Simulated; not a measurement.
Input

```
crystal:
  lattice:
    - [3.014534837, 0.0, 0.0]
    - [0.0, 3.014534837, 0.0]
    - [0.0, 0.0, 7.1786660374]
  atoms:
    - { symbol: Ho, position: [0.5, 0.5, 0.0] }
    - { symbol: F, position: [0.0, 0.0, 0.1530236739] }
    - { symbol: F, position: [0.0, 0.0, 0.8469763261] }
    - { symbol: F, position: [0.0, 0.0, 0.5] }
basis:
  ecutwfc: 690
kpoints:
  mp_grid: { grid: [16, 16, 8] }
hamiltonian:
  xc: pbe
  pseudopotentials:
    kind: paw
    paw: { Ho: "pseudopotentials/pbe/nc/lanthanide_3plus/Ho.nc.paw" }
scf:
  occupations: { method: gaussian, width: 0.1 }
output:
  forces: true
  stress: true
  eigenvalues: true
  write_density: true
  write_potential: true
  elf: true
  volumetric_format: npy
relax:
  adjacent_minimum: "off"
  f_tol: 0.01
  max_steps: 80
  cell: { stress_tol: 0.05 }
```

Launched as:

```sh
dft run input.yaml --threads 1 --pin off --max-ram 2560MiB --backend cpu --events-out ev --progress --plain --runs-dir out
```

Below, planes, directions and counts refer to the conventional cell (a = 3.01 Å, b = 3.01 Å, c = 7.14 Å, α = 90.00°, β = 90.00°, γ = 90.00°).

The fields are those of the run's last geometry, not of the input's.

Space group P4/mmm; a structure generated by program, which may or may not match a known phase; computed without spin polarisation; no Hubbard U on the f states and no spin–orbit coupling.

These are results of DFT PBE, scalar-relativistic, plane waves, PAW; 4f electrons in the core of a trivalent norm-conserving potential, not measurements.

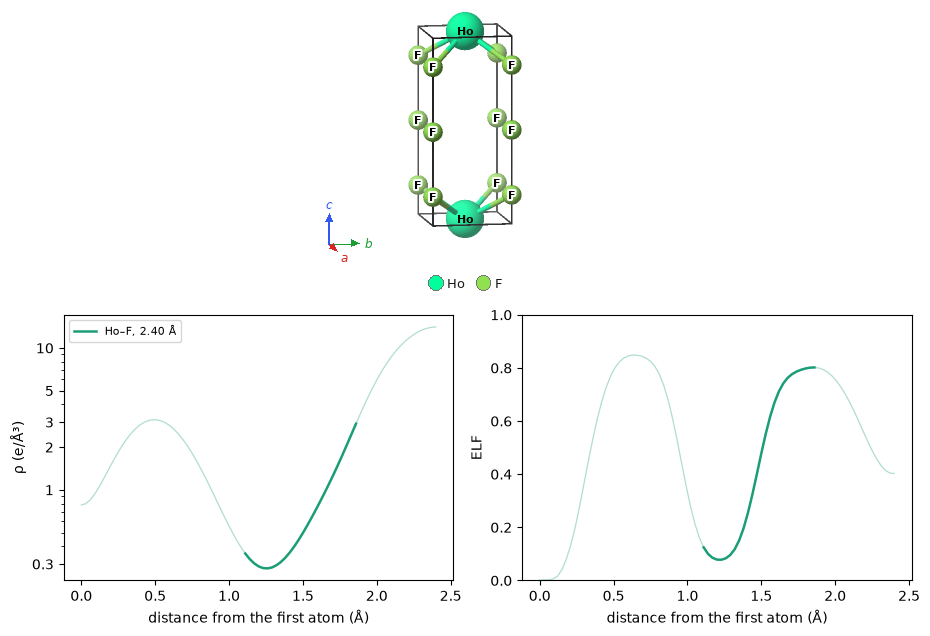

HoF₃. Valence pseudo-density and electron localisation function along straight lines between neighbouring atoms. Thin, pale parts lie inside the atomic spheres. The structure is drawn too.

In a pseudopotential calculation such maps are meaningful between the atoms, not at the nuclei.

What can be read from the curves?

Answer. Ho–F (2.40 Å): the density is about 0.29 e/Å³ at the midpoint; the ELF is about 0.10 at the midpoint; no localised pair shows between them.

The PBE cell relaxation behind this (4 atoms in its input) needed 5 min of wall time on one thread of Intel Xeon at 2.5 GHz (Skylake/Cascade Lake), with a peak memory of 0.74 GiB. The host was shared, so the time is rough. The program was a development build.
